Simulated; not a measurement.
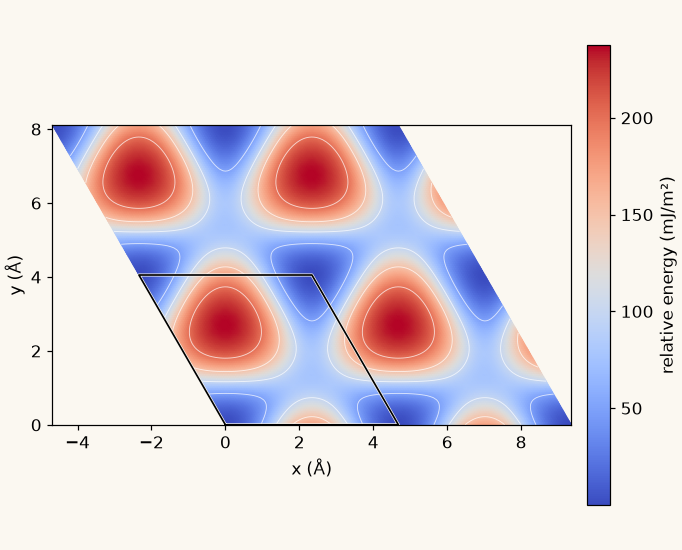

A bilayer of two CdTe sheets of the honeycomb type (4 atoms in the cell). The upper layer of a bilayer is slid over the lower one; relaxed at each slide: the heights of all atoms; the origin of the map has Te4 above Cd1. Places are given modulo a cell vector. The map is drawn in real space over the plane of the slide. Grid: 9 × 9 points; 19 points were computed and 62 follow by symmetry. Energies are in mJ/m², from the lowest grid point. This map comes from DFT PBE+D3(BJ), scalar-relativistic, plane waves, PAW. Settings: cutoff 420 eV, k-mesh 6×6×1, gaussian smearing 0.05 eV, no spin polarisation.

Drawn: a smooth colour map with a few white contour lines, the outline of one cell of the 2 × 2 shown. Between grid points the surface is interpolated.

The lowest grid point is at (0/9, 0/9) of the cell vectors. The highest grid point, (3/9, 6/9) of the cell vectors, lies 238 mJ/m² above the lowest. Facing atoms of the upper layer at the lowest point: Te above Cd; at the highest: Te above Te of a deeper plane. The relaxed distance between the facing planes is 3.11 Å at the lowest and 3.88 Å at the highest point.

The scan is repeated rigidly (the distance between the facing planes is held at 3.80 Å); all else is set up alike. At a held distance the lowest stacking need not be the one that binds best once the distance relaxes.

What does this change do to the map?

Answer. The lowest place stays at (0/9, 0/9) of the cell vectors. The span from the lowest to the highest grid point shrinks from 238 to 129 mJ/m². In the new map: facing atoms of the upper layer at the lowest point: Te above Cd; at the highest: Te above Te of a deeper plane.

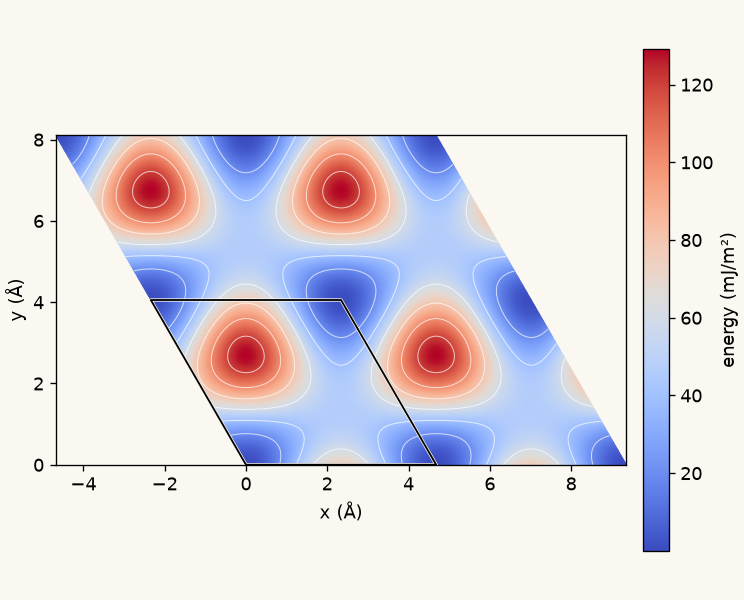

The map after the change, on a colour scale of its own. Drawn: a smooth colour map with a few white contour lines, the outline of one cell of the 2 × 2 shown. Between grid points the surface is interpolated.

PAW datasets: the set soft_1.

Of two timed runs behind this (inputs of 4 atoms), the shorter needed 5.9 min of wall time and the longer 42 min, on one thread of Arm Neoverse V1 or Intel Xeon Platinum 8488C (Sapphire Rapids). Launch command: `dft run input.yaml --threads 1 --pin off --max-ram 3072MiB --backend cpu --events-out ev --progress --plain --runs-dir out`. The hosts were shared, so the times are rough. The program was a development build.
